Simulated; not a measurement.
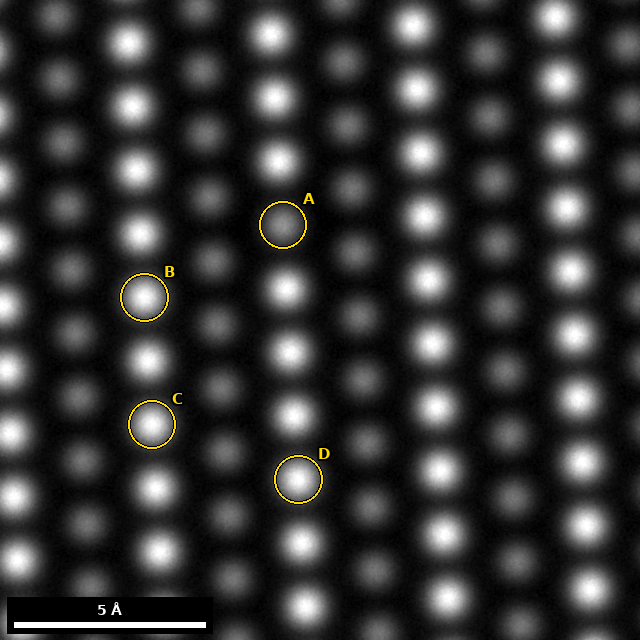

Dark-field STEM-like image of ThSb (F-43m, No. 216) along [210]. Simulated incoherent Z contrast: every atom adds Z^1.7 spread by a probe of 0.76 Å full width; channelling and multiple scattering are left out. The probe carries 25 % of its weight in a tail 2.5 times as wide. The display is stretched by a gamma of 0.8; percentages refer to the linear signal. Shot noise was added.

The sample is 2 repeats (33.3 Å) thick. One point defect was put into the perfect crystal, without relaxing the atoms around it. Brightness is counted from the darkest point of the image. Host structure: the geometry given to an electronic-structure calculation, possibly off equilibrium; the starting structure was generated, so it need not be a known form of this composition.

> Which ringed column holds the defect, and does it scatter more or less than its equals?

A; it scatters less. The column holds 2 atoms (Th) through the sample, and one Th atom is missing, so its peak drops to about 50 % of that of its equals.

The PBE single point behind this (2 atoms in its input) took 0.7 s (wall time) on 2 threads (processor not recorded). Launch command: `dft run input.yaml --threads 2 --pin off --max-ram 3072MiB --backend cpu --events-out ev --progress --plain --runs-dir out`. The program was a development build.
